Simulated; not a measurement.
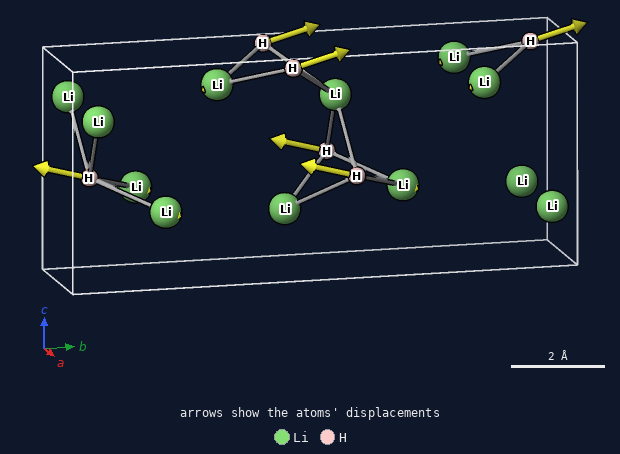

One vibrational mode of solid Li2H (a generated structure) at the zone centre. The yellow arrows are the displacements of the atoms (eigenvector over the root of the mass), of arbitrary overall length and sign. The picture is a ball-and-stick view of the conventional cell (2 times the calculation's cell), seen slightly off an axis. Lengths and directions refer to the drawn axes.

Theory: DFT PBE, scalar-relativistic, plane waves, PAW. (plane-wave cutoff 420 eV; k-point mesh 16 × 16 × 8; occupations fermi dirac; smearing width 0.15 eV; no spin polarisation)

The frequencies depend somewhat on the k-mesh and the smearing.

Question: Describe the mode and give its frequency.

Answer: This is the A₁ mode at 792 cm⁻¹, optical level 14 of 15, counted from below, infrared- and Raman-active by symmetry. It stretches the shortest H–Li bonds (1.96 Å); the kinetic energy is shared as H 96 %, Li 4 %. In this calculation the crystal has no gap, so free carriers would screen its infrared response.

Time and hardware: the PBE phonon run behind this took 6.6 min on one thread of Intel Xeon 6975P-C (Granite Rapids), with a peak memory of 1.5 GiB. Command: `dft run input.yaml --threads 1 --pin off --max-ram 2048MiB --backend cpu --events-out ev --progress --plain --runs-dir out`. The host was shared, and the program was a development build.
